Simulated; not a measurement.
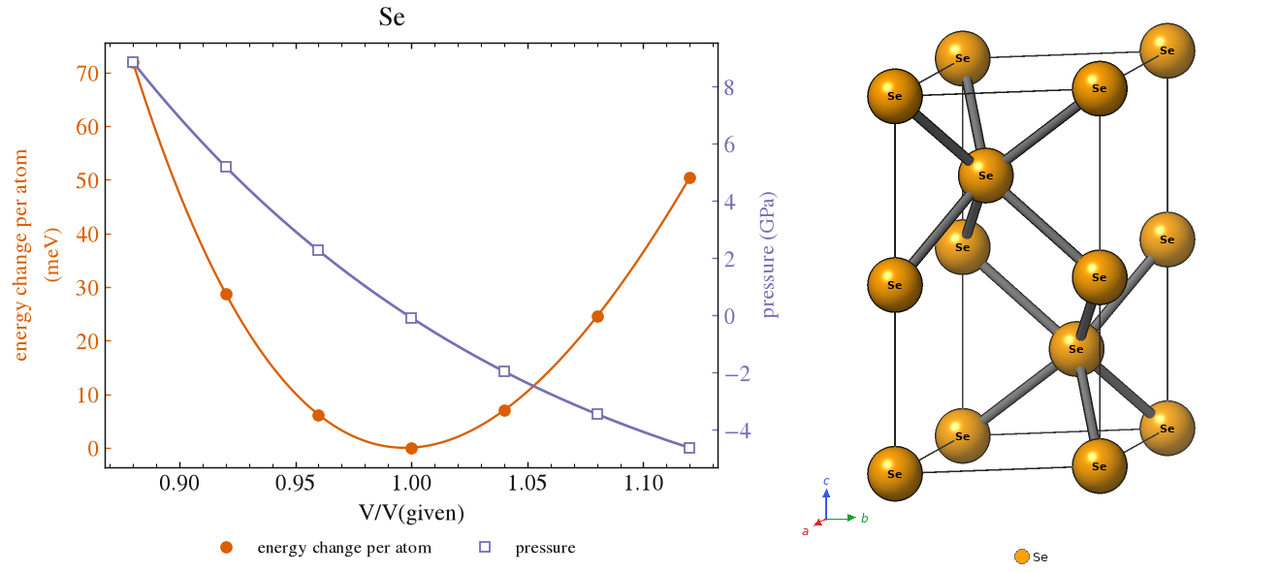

Computed with an electronic-structure code: plane-wave DFT, scalar-relativistic PAW made under PBE with cores redone for the functional, no dispersion; the given relaxed cell is scaled uniformly, energy at zero smearing counts from the unscaled cell, pressure at the given Fermi-Dirac smearing is positive in compression. Level: BLYP, no spin polarisation.

- wave cutoff: 420 eV
- smearing width: 0.1 eV
- k mesh: 10×10×5

Cell as given: a = 3.974 Å, b = 3.974 Å, c = 7.326 Å, α = 90.00°, β = 90.00°, γ = 120.00°; 4 atoms.

Caption: Energy change per atom and pressure against V/V(given) for Se, space group P6_3/mmc (No. 194). The conventional cell is drawn beside the plot.

V(given) is 25.05 Å³/atom.

A third-order Birch–Murnaghan fit gives V0 = 24.98 Å³/atom, B0 = 53 GPa and B′ = 4.6. The energy change per atom is 71.95 meV at V/V(given) 0.88 and 50.42 meV at 1.12; the lowest computed point is at V/V(given) 1.00 (0.00 meV). The pressure falls from 8.86 GPa at V/V(given) 0.88 to −4.63 GPa at 1.12, and changes sign near 1.00.

Run times: 7 timed runs behind this (BLYP equation of state; inputs of 4 atoms) took 1.6 to 2.8 s of wall time each (median 1.9 s), on 2 threads of Intel Xeon 6975P-C (Granite Rapids). The hosts were shared with other jobs. The program was a development build.
